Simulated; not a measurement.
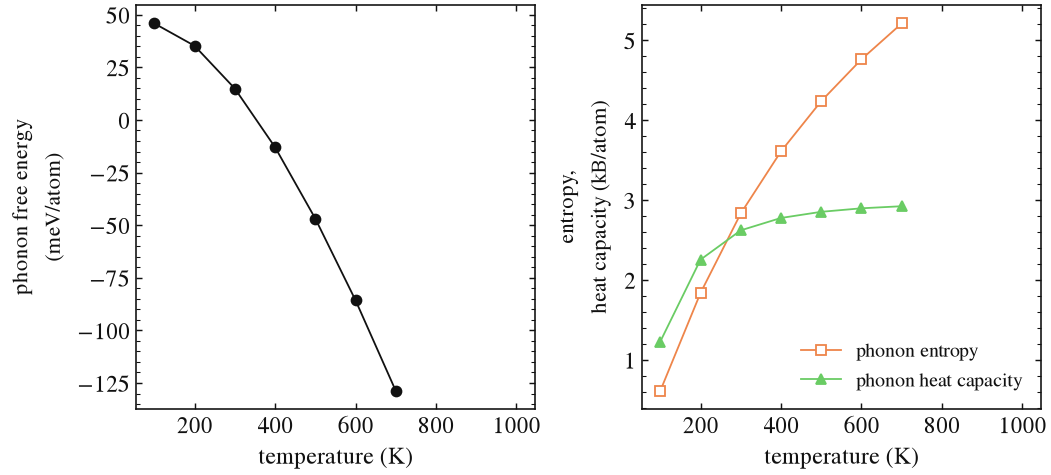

The figure shows the phonon free energy, phonon entropy and phonon heat capacity against temperature for ZrSi, space group Cmcm (No. 63) (cell built by us, not taken from a database).

Structure:
```xyz
4
Lattice="1.8668 -4.9414 0.0000 1.8668 4.9414 0.0000 0.0000 0.0000 3.7387" Properties=species:S:1:pos:R:3 pbc="T T T"
Zr    1.8668   -3.5055    0.9347
Zr    1.8668    3.5055    2.8040
Si    1.8668   -0.7794    0.9347
Si    1.8668    0.7794    2.8040
```

How it was computed, with an electronic-structure code: plane-wave density functional theory, PAW datasets, Gaussian smearing 0.15 eV: harmonic lattice thermodynamics at fixed volume from displacements in the supercell given; kB is Boltzmann's constant. Level: PBEsol, no spin polarisation.

PAW set soft_2; wave cutoff 420 eV; symmetry use detected; k mesh of unit cell 10×10×10; supercell (2, 2, 2).

The points at temperature 800 K, 900 K and 1000 K are left out of the plot. What values does the calculation give there?

```csv
temperature (K),phonon free energy (meV/atom),phonon entropy (kB/atom),phonon heat capacity (kB/atom)
800,-175,5.603,2.941
900,-225,5.950,2.953
1000,-278,6.262,2.962
```

Limits of the calculation: a metal or a gap under 0.1 eV, low and unstable modes depend on mesh and smearing.

Time and hardware: the PBEsol phonon run behind this took 11 min of wall time on 4 threads of Arm Neoverse V1, with a peak memory of 4.3 GiB. Launch command: `dft run input.yaml --threads 4 --pin off --max-ram 8192MiB --backend cpu --events-out ev --progress --plain --runs-dir out`. The host was shared with other jobs. The program was a development build.
